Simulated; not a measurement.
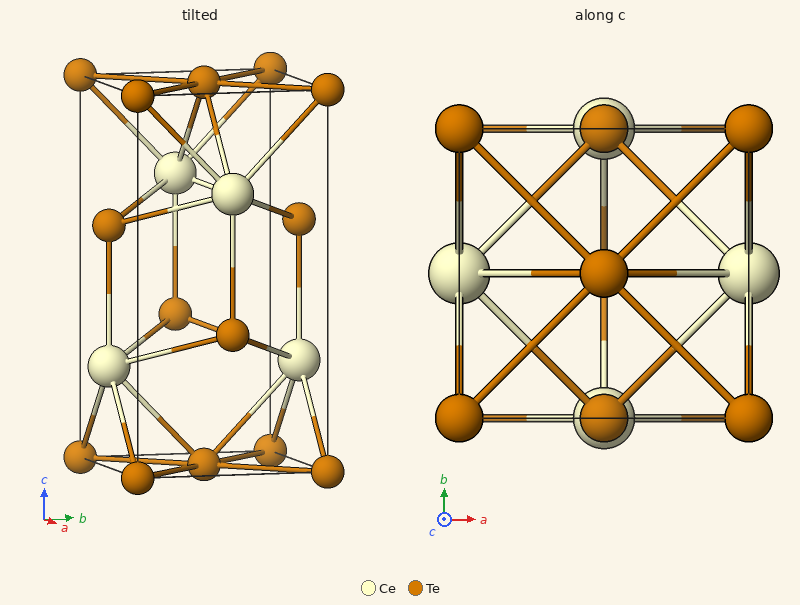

The figure gives a ball-and-stick picture of the atoms, viewed slightly off an axis and along the c axis. One conventional unit cell is framed, with atoms on its boundary repeated.

### Work out the formula from the picture.

CeTe2. The cell holds 2 Ce, 4 Te, counting shared atoms by their share.

### What are the crystal system and the lattice centring?

Primitive tetragonal.

### Give the space group.

P4/nmm (No. 129), with Ce on 2c, Te on 2c and Te on 2a.

The model was built from a structure type known for this compound. It was relaxed at fixed volume with DFT r2SCAN, scalar-relativistic, plane waves, PAW.

Cost: the r2SCAN fixed-volume relaxation behind this took 26 s of wall time on 4 threads of AMD EPYC 9B45 (Zen 5). Shared host; development build.
